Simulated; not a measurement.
Given this structure, the input geometry of an electronic-structure calculation (not necessarily at equilibrium), written in its standard cell:

```
CELL_PARAMETERS angstrom
6.28809 0.00000 0.00000
0.00000 6.28809 0.00000
0.00000 0.00000 6.28809
ATOMIC_POSITIONS crystal
Tm 0.50000 0.00000 0.00000
Te 0.00000 0.00000 0.00000
Tm 0.50000 0.50000 0.50000
Te 0.00000 0.50000 0.50000
Tm 0.00000 0.00000 0.50000
Te 0.50000 0.00000 0.50000
Tm 0.00000 0.50000 0.00000
Te 0.50000 0.50000 0.00000
```

### What does the kinematic electron diffraction pattern along [221] look like at 120 kV (B = 0.5 Å²)?

The spots form a centred rectangular net whose two shortest vectors correspond to d = 2.22 Å and 1.41 Å, 71.6° apart. They are -2 2 0 and -2 0 4. The pattern has symmetry 2mm. The lattice centring (F) removes all reflections that break h + k = 2n, h + l = 2n.

Strongest reflections with d > 0.80 Å, one of each family (|F|² from tabulated Gaussian fits of the electron scattering factors, times a small damping for the curvature of the Ewald sphere):

```json
{"hkl": "2 -2 0", "d (Å)": "2.223", "I (strongest = 100)": "100"}
{"hkl": "2 0 -4", "d (Å)": "1.406", "I (strongest = 100)": "40"}
{"hkl": "4 -4 0", "d (Å)": "1.112", "I (strongest = 100)": "22"}
{"hkl": "4 -2 -4", "d (Å)": "1.048", "I (strongest = 100)": "19"}
```

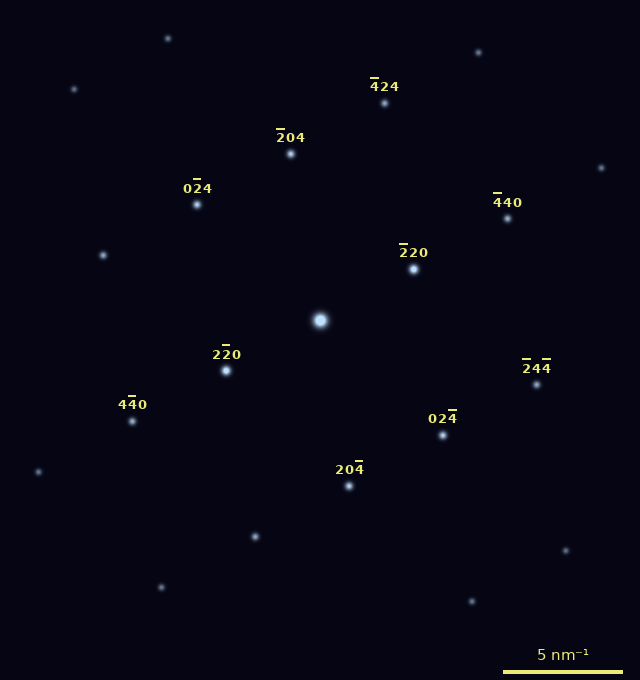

Calculated pattern, seen from the source side with [221] pointing towards the source.

Time and hardware: the run behind this (2 atoms in its input, 3 SCF iterations) took 29 s (wall time) on 2 threads (processor not recorded). The program was a development build.
